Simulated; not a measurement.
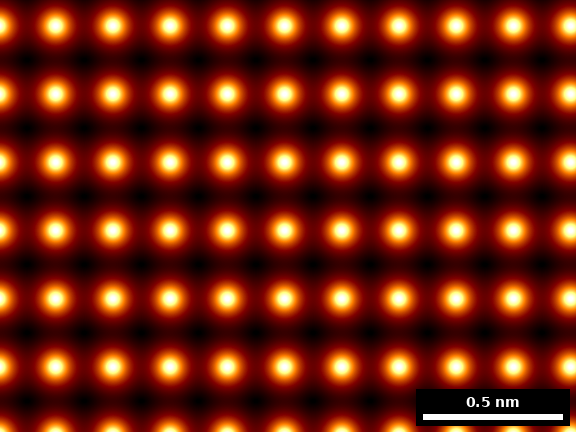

Map of the projected electrostatic potential of a crystal. Computed as the sum of neutral-atom potentials (tabulated electron scattering factors, B = 0.5 Å²) projected along the beam and smoothed by 0.25 Å; brighter is more positive. The display is stretched by a gamma of 0.6; percentages refer to the linear signal.

Question: Measure the repeat of the pattern.

Answer: The pattern repeats on a rectangular net of 2.1 × 2.5 Å.

Question: What is the plane group of the image?

Answer: p2mm: mirror lines in two perpendicular directions, with twofold points where they cross.

Question: How many columns does the smallest repeating cell hold, and how many levels of brightness?

Answer: 1 column in the primitive cell of 5.1 Å², all of one brightness.

The crystal is SiP (P6_3/mmc, No. 194) seen along [210]. Atomic positions: the end point of a relaxation with the program, DFT PBE, scalar-relativistic, plane waves, PAW; the starting structure was generated, so it need not be a known form of this composition.

The PBE cell relaxation behind this (4 atoms in its input) took 1.7 min on one thread of Intel Xeon Platinum 8488C (Sapphire Rapids), with a peak memory of 0.48 GiB. The host was shared, so the time is rough. The program was a development build.
